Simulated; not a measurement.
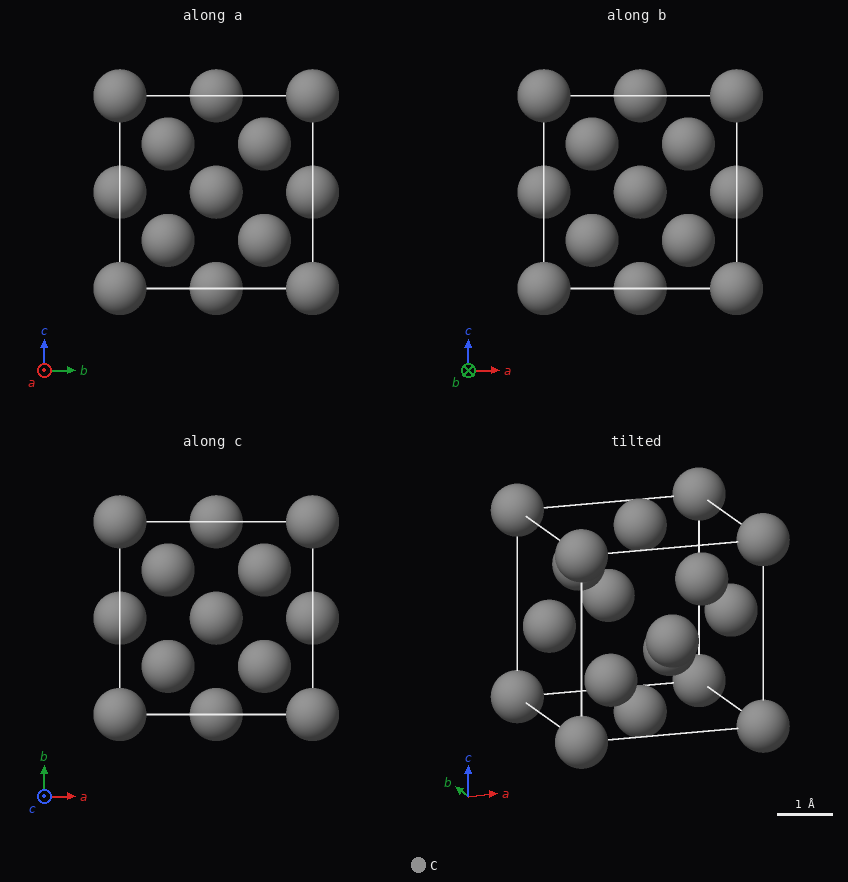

The figure gives a spheres-only picture of the atoms, viewed along the a axis, along the b axis, along the c axis and slightly off an axis. The frame is the conventional unit cell; atoms at its boundary are shown with their periodic copies.

Lattice parameters: a = 3.5603 Å, b = 3.5603 Å, c = 3.5603 Å, α = 90.000°, β = 90.000°, γ = 90.000°.

### Reconstruct the structure as a CIF in P1 with every atom of the cell.

```cif
data_structure
_symmetry_space_group_name_H-M 'P 1'
_symmetry_Int_Tables_number 1
_cell_length_a 3.5603
_cell_length_b 3.5603
_cell_length_c 3.5603
_cell_angle_alpha 90.000
_cell_angle_beta 90.000
_cell_angle_gamma 90.000
_cell_volume 45.13
loop_
_atom_site_label
_atom_site_type_symbol
_atom_site_fract_x
_atom_site_fract_y
_atom_site_fract_z
_atom_site_occupancy
C1 C 0.0000 0.0000 0.0000 1
C2 C 0.2500 0.7500 0.7500 1
C3 C 0.0000 0.5000 0.5000 1
C4 C 0.2500 0.2500 0.2500 1
C5 C 0.5000 0.0000 0.5000 1
C6 C 0.7500 0.7500 0.2500 1
C7 C 0.5000 0.5000 0.0000 1
C8 C 0.7500 0.2500 0.7500 1
```

Its origin is a structure type filled with this element by a generator (whether the element takes this form wasn't checked). The picture shows the end point of a geometry optimisation with DFT r2SCAN, scalar-relativistic, plane waves, PAW.

Run time: the r2SCAN cell relaxation behind this (2 atoms in its input) took 3.4 s (wall time) on one thread (processor not recorded). The program was a development build.
